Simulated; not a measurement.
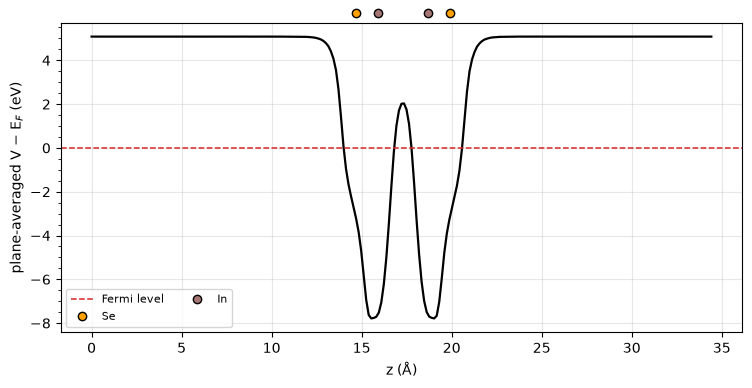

The picture shows: InSe. Plane average of the electrostatic potential (local pseudopotential plus Hartree) felt by an electron across the slab. Circles mark the heights of the atoms.

All numbers below come from DFT PBE, scalar-relativistic, plane waves, PAW.

```yaml
crystal:
  lattice:
    - [4.00000, 0.00000, 0.00000]
    - [-2.00000, 3.46410, 0.00000]
    - [0.00000, 0.00000, 34.56000]
  atoms:
    - { symbol: Se, position: [0.33333, 0.66667, 0.26249] }
    - { symbol: In, position: [0.00000, 0.00000, 0.29861] }
    - { symbol: In, position: [0.00000, 0.00000, 0.37790] }
    - { symbol: Se, position: [0.33333, 0.66667, 0.41402] }
```

> How far above the Fermi level of the calculation is the vacuum level?

5.1 eV. The slab has a gap, so where the Fermi level lies in it, or at its edge, is a convention, and this isn't a work function in the metallic sense.

> How thick is the slab, and how wide the vacuum?

The outermost nuclei are 5.2 Å apart, in 4 atomic planes; the rest of the cell's height, 29.3 Å, is vacuum.

Cost: the PBE single point behind this (4 atoms in its input) took 12 s of wall time on 8 threads of Intel Xeon Platinum 8259CL (Skylake/Cascade Lake), with a peak memory of 1.3 GiB. The host was shared, so the time is rough. The program was a development build.
